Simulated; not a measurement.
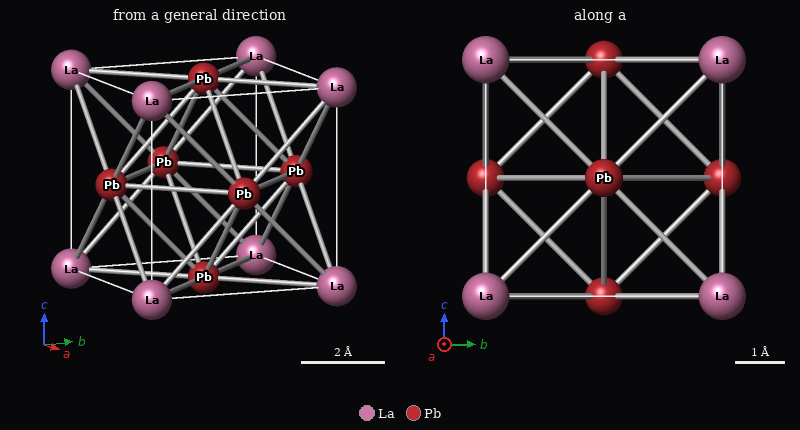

The image is a ball-and-stick drawing of a crystal, viewed from a general direction and along the a axis. The frame is the conventional unit cell; atoms at its boundary are shown with their periodic copies.

Bonding distances used: La–Pb up to 3.89 Å, Pb–Pb up to 3.56 Å (cut-off distances).

Question: What composition does the cell have?

Answer: LaPb3. The cell holds 1 La, 3 Pb, counting shared atoms by their share.

Question: Give the prototype.

Answer: Cu₃Au (L1₂) type.

Question: How far does the bonding extend?

Answer: The bonds build a three-dimensional framework.

Provenance: a structure type known for this compound. Earlier steps of the study may have refined or changed the cell and positions. The program was used for an electronic-structure calculation on it.

Timing: the PBE single point behind this (4 atoms in its input) took 1.4 s on 8 threads of Arm Neoverse V1, with a peak memory of 0.59 GiB. The host was shared with other jobs. The program was a development build.
